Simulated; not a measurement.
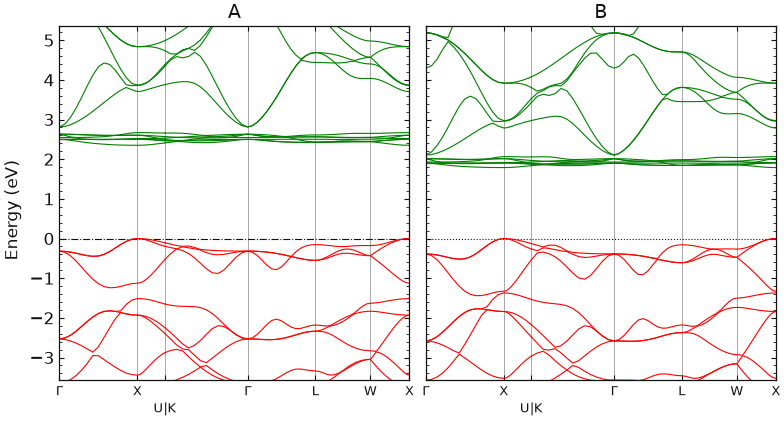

Band structures of two compounds with space group Fm-3m and 4 atoms in the cell that differ in one element, each in its own cell. Zero is the valence-band top, or the Fermi level for a metal. Method: DFT PBE, scalar-relativistic, plane waves, PAW, no spin polarisation.

Which panel is which compound? They are LaCl₃ and LaBr₃.

A is LaCl₃; B is LaBr₃. Gaps along the path: LaCl₃ 2.35 eV (direct), at 22.7 Å³ per atom; LaBr₃ 1.79 eV (direct), at 27.3 Å³ per atom. Going from Cl to the heavier Br narrows the gap by 0.56 eV.

LaCl₃ and LaBr₃: the structure was built from a prototype or by substitution, so it need not be a known phase.

Timing: of two timed runs behind this (PBE single point; inputs of 4 atoms), the shorter took 15 s of wall time and the longer 18 s, on 2 threads of Arm Neoverse V2. The hosts were shared with other jobs. The program was a development build.
